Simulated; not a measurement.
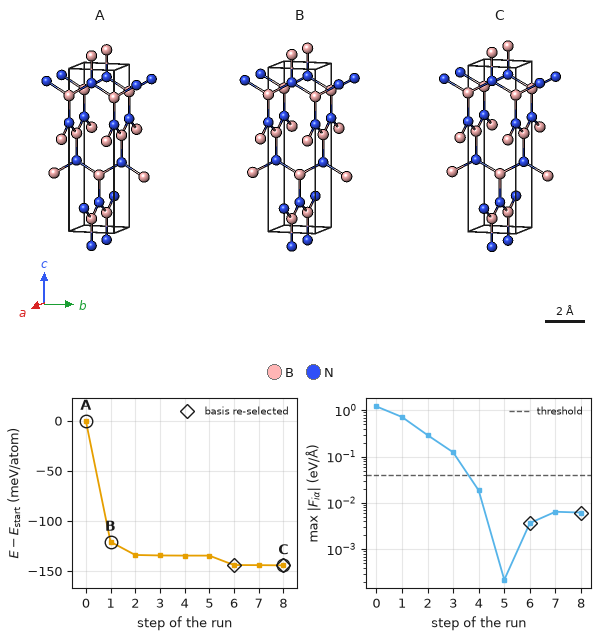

Frames of a relaxation of solid BN (a generated structure, set up in I4_1md) (coarse preliminary run), marked on the history of the run. Style: ball-and-stick. Shown: the conventional cell (2 times the calculation's cell), slightly off an axis. Lengths and directions refer to the drawn axes.

Level of theory: DFT PBE, scalar-relativistic, plane waves, PAW. (plane-wave cutoff 420 eV; k-point mesh 10 × 10 × 10; occupations gaussian; smearing width 0.1 eV; no spin polarisation; cell and atoms relaxed; force threshold 0.04 eV/Å; at most 70 steps)

What happens along the run?

Answer. Over 6 accepted moves (8 points after the start) the energy falls by 144 meV per atom. Largest force component: 1.2 eV/Å at the start, 0.0062 eV/Å at the end. The pressure goes from 47.16 to 0.24 GPa. At 2 points the geometry stayed and the basis and grid were re-selected for the new cell (energy shift of 9.4 meV per atom at most each time). The largest moves relative to the cell, 0.021 Å, are those of B and N atoms. By element the largest moves are N 0.021 Å, B 0.021 Å. The drawn cell changes as follows: a = b 2.461 → 2.614 Å (+6.2 %), c 8.525 → 8.694 Å (+2.0 %); the volume changes by +15.1 %. Among the contacts that change: B–N 1.421 → 1.491 Å. Among the angles between lasting bonds that change: N–B–N 120.0° → 124.9°, B–N–B 120.0° → 124.9°, N–B–N 120.0° → 117.6°. The space group stays I4_1md (No. 109). Cost: 86 s on 1 thread of Intel(R) Xeon(R) Processor @ 2.50GHz (Skylake/Cascade Lake) (shared host), peak memory 0.36 GiB. Energy changes below include the shifts from bases selected anew. From step 0 to 1: volume +9.8 %, energy −121 meV per atom. From step 1 to 8: volume +4.8 %, energy −23.5 meV per atom.

| step | E − E(0), meV/atom | largest force component, eV/Å | pressure, GPa | volume, Å³/atom | note |
| --- | --- | --- | --- | --- | --- |
| 0 | 0.00 | 1.2150 | 47.16 | 6.453 |  |
| 1 | -120.62 | 0.7190 | 13.35 | 7.087 |  |
| 2 | -133.75 | 0.2920 | 1.48 | 7.352 |  |
| 3 | -134.22 | 0.1243 | -0.23 | 7.392 |  |
| 4 | -134.37 | 0.0186 | 0.15 | 7.383 |  |
| 5 | -134.38 | 0.0002 | 0.00 | 7.384 |  |
| 6 | -143.80 | 0.0037 | 1.70 | 7.384 | same geometry, new basis |
| 7 | -143.88 | 0.0065 | 0.23 | 7.427 |  |
| 8 | -144.10 | 0.0062 | 0.24 | 7.427 | same geometry, new basis |
